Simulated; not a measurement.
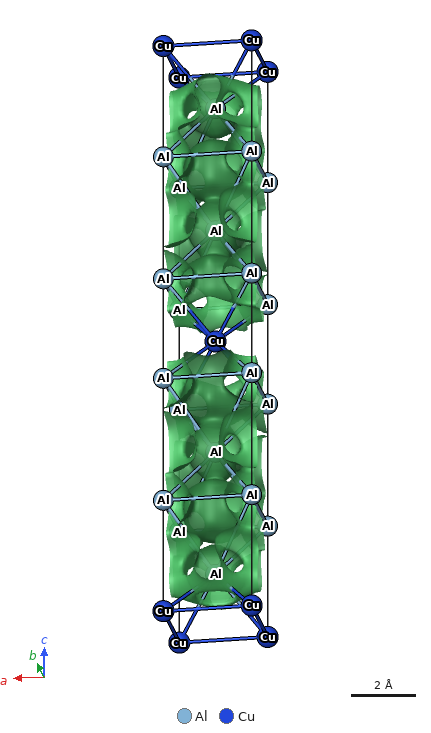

Al4Cu. Isosurface of the electron localisation function at 0.55 (green), seen at an oblique angle. Core shells and regions of very low density are left out. Sticks mark near contacts.

Space group I4/mmm; a structure generated by program, which may or may not match a known phase; computed without spin polarisation.

Theory: DFT PBE, scalar-relativistic, plane waves, PAW.

Core electrons are frozen (PAW), and the valence fields are smoothed inside the atomic spheres.

> What do the ELF domains correspond to?

The surface consists of sheets that run through the cell in two directions, counted in one cell of 10 atoms. Regions shared between cells count once.

Values along some short contacts:
Al–Cu (2.62 Å): the ELF is about 0.45 at the midpoint. Al–Al (2.83 Å): the ELF peaks at about 0.60 between the atoms.

> Metal or insulator at this level of theory?

It is gapless in this calculation (a metal or semimetal).

> What Bader charges does the calculation give?

Electrons move from Al towards Cu. Bader charges: Al +0.01 to +0.54 and Cu −1.11 e.

The PBE single point behind this (5 atoms in its input) needed 95 s of wall time on one thread of Intel Xeon 6975P-C (Granite Rapids), with a peak memory of 1.4 GiB. The host was shared, so the time is rough. The program was a development build.
